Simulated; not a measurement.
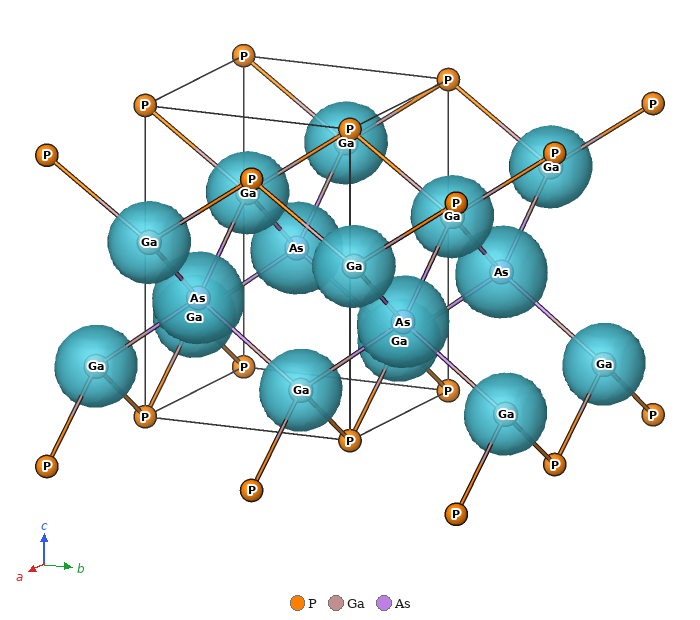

Ga2AsP. Isosurface of the valence charge density (pseudo) at 1 e/Å³ (cyan), seen at an oblique angle. Sticks mark near contacts.

Space group P-4m2; started from the ordered alloy on zincblende lattice prototype, which need not be the ambient phase; computed pressure about 3 GPa in this cell.

Theory: DFT, PBE, plane waves, PAW.

Input

```
crystal:
  lattice:
    - [3.931328001, 0.0, 0.0]
    - [0.0, 3.931328001, 0.0]
    - [0.0, 0.0, 5.5531814462]
  atoms:
    - { symbol: P, position: [0.0, 0.0, 0.0] }
    - { symbol: Ga, position: [0.0, 0.5, 0.7585251816] }
    - { symbol: As, position: [0.5, 0.5, 0.5] }
    - { symbol: Ga, position: [0.5, 0.0, 0.2414748184] }
kpoints:
  mp_grid: { grid: [4, 4, 4] }
hamiltonian:
  xc: pbe
scf:
  occupations: { method: fixed }
  n_extra_bands: 5
output:
  forces: true
  stress: true
  eigenvalues: true
  write_density: true
  write_potential: true
  elf: true
  volumetric_format: npy
```

Launched as:

```sh
dft run input.yaml --threads 4 --pin off --max-ram 3686MiB --backend cpu --events-out ev --progress --plain --runs-dir out
```

Below, planes, directions and counts refer to the conventional cell (a = 3.93 Å, b = 3.93 Å, c = 5.55 Å, α = 90.00°, β = 90.00°, γ = 90.00°).

**What does this surface tell about the bonding?**

At this value the density breaks into separate islands; it holds about 65 % of the electrons treated as valence (semicore included). It bridges none of the near contacts. It is pinched off along the sampled Ga–P (2.38 Å) and Ga–As (2.43 Å) contacts. On the grid the lowest density along these lines, outside the cores, is 0.51 e/Å³ (Ga–P, 2.38 Å) and 0.49 e/Å³ (Ga–As, 2.43 Å).

Cost: the PBE single point behind this (4 atoms in its input) took 3.2 s (wall time) on 4 threads of Arm Neoverse N1, with a peak memory of 0.37 GiB. The host was shared, so the time is rough. The program was a development build.
